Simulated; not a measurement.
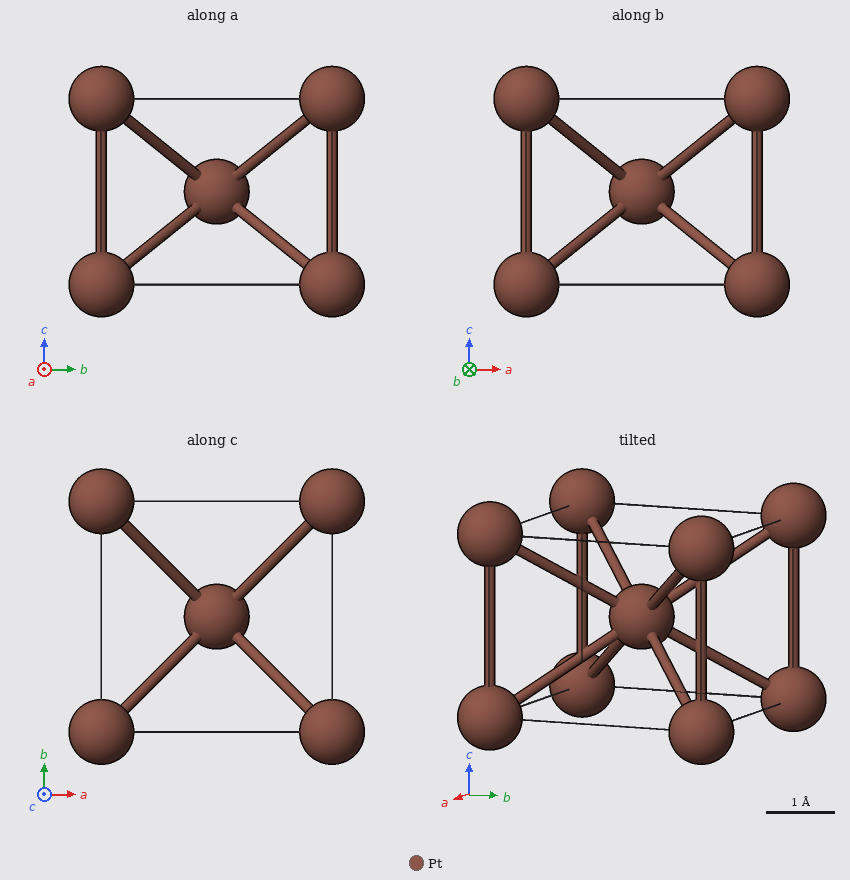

This ball-and-stick model is shown along the a axis, along the b axis, along the c axis and slightly off an axis. The parallelepiped is the conventional unit cell.

Lattice parameters: a = 3.4030 Å, b = 3.4030 Å, c = 2.7399 Å, α = 90.000°, β = 90.000°, γ = 90.000°.

**Record the structure as a CIF in P1 with every atom of the cell.**

```cif
data_structure
_symmetry_space_group_name_H-M 'P 1'
_symmetry_Int_Tables_number 1
_cell_length_a 3.4030
_cell_length_b 3.4030
_cell_length_c 2.7399
_cell_angle_alpha 90.000
_cell_angle_beta 90.000
_cell_angle_gamma 90.000
_cell_volume 31.73
loop_
_atom_site_label
_atom_site_type_symbol
_atom_site_fract_x
_atom_site_fract_y
_atom_site_fract_z
_atom_site_occupancy
Pt1 Pt 0.5000 0.5000 0.5000 1
Pt2 Pt 0.0000 0.0000 0.0000 1
```

The initial geometry was a random cell made by a generator, so it need not be a real form of the element. Earlier steps of the study, as a rule a relaxation of our own, may have changed the cell and positions, so they can lie some per cent off the listed ones. It was the input of a calculation with the program.

Run time: the PBE elastic-constant run behind this needed 29 min (wall time) on one thread of Intel Xeon at 2.5 GHz (Skylake/Cascade Lake), with a peak memory of 1.5 GiB. Command: `dft run input.yaml --threads 1 --pin off --max-ram 2560MiB --backend cpu --events-out ev --progress --plain --runs-dir out`. The host was shared with other jobs. The program was a development build.
